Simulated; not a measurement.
System: PbO, space group P4/nmm (No. 129), 4 atoms in the cell, relaxed with r2SCAN+rVV10.

```
Pb O
1.0
     3.97845    0.00000    0.00000
     0.00000    3.97845    0.00000
     0.00000    0.00000    5.00933
Pb O
2 2
Direct
  0.00000 0.50000 0.23641
  0.50000 0.00000 0.76359
  0.50000 0.50000 0.00000
  0.00000 0.00000 0.00000
```

Computed with an electronic-structure code: PBE, built-in PAW set, no spin polarisation, no spin-orbit coupling, 6×6×6 k mesh, 420 eV cutoff.

What does the calculation give for the electronic structure? The path is Γ–X–M–Γ–Z–R–A–Z|X–R|M–A.

The bands leave a gap. The gap along this path is 1.21 eV and indirect, from the valence-band top between Γ and X to the conduction-band bottom at M; the smallest direct gap is 2.28 eV, at M. At Γ the top valence band lies only 0.01 eV lower. The top valence band spans 1.7 eV and the lowest conduction band 2.5 eV. The direct gaps are 4.09 eV at R, 5.08 eV at X and 2.94 eV at Z. Within the window shown, the tallest peak of the filled states lies 1.5 eV under the valence-band top, at about 4.4 states per eV and cell.

Spin-orbit coupling is left out, which matters for Pb. The cell is at 5 GPa in this functional. The usual form of PbO is litharge (tetragonal).

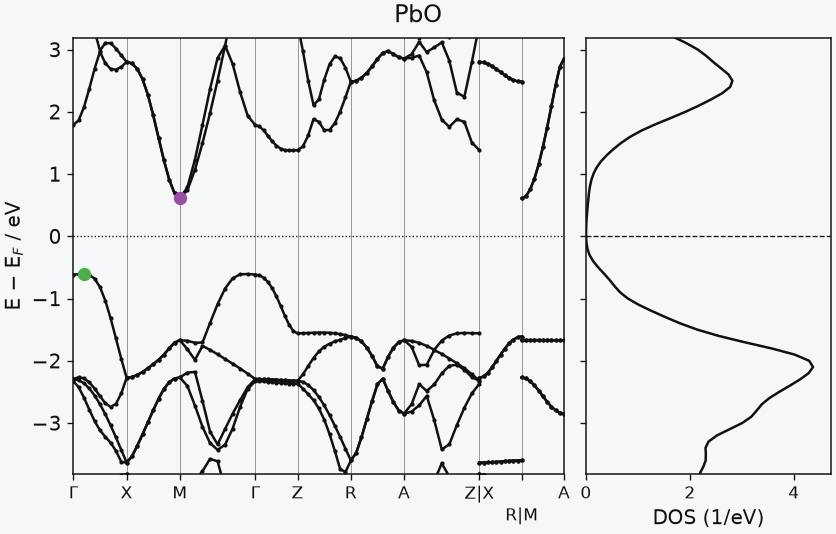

Band structure and density of states. Energies are counted from the Fermi level. The DOS curve is built from the levels of the k mesh with Gaussians 0.55 eV wide, which also blur the band edges; ripples of that width can come from the mesh.

Cost: the PBE band structure behind this (4 atoms in its input) needed 2.8 s of wall time on 2 threads of AMD EPYC 7R13 (Zen 3). Launch command: `dft run input.yaml --threads 2 --pin off --max-ram 20275MiB --backend cpu --events-out ev --progress --plain --runs-dir out`. The host was shared with other jobs. The program was a development build.
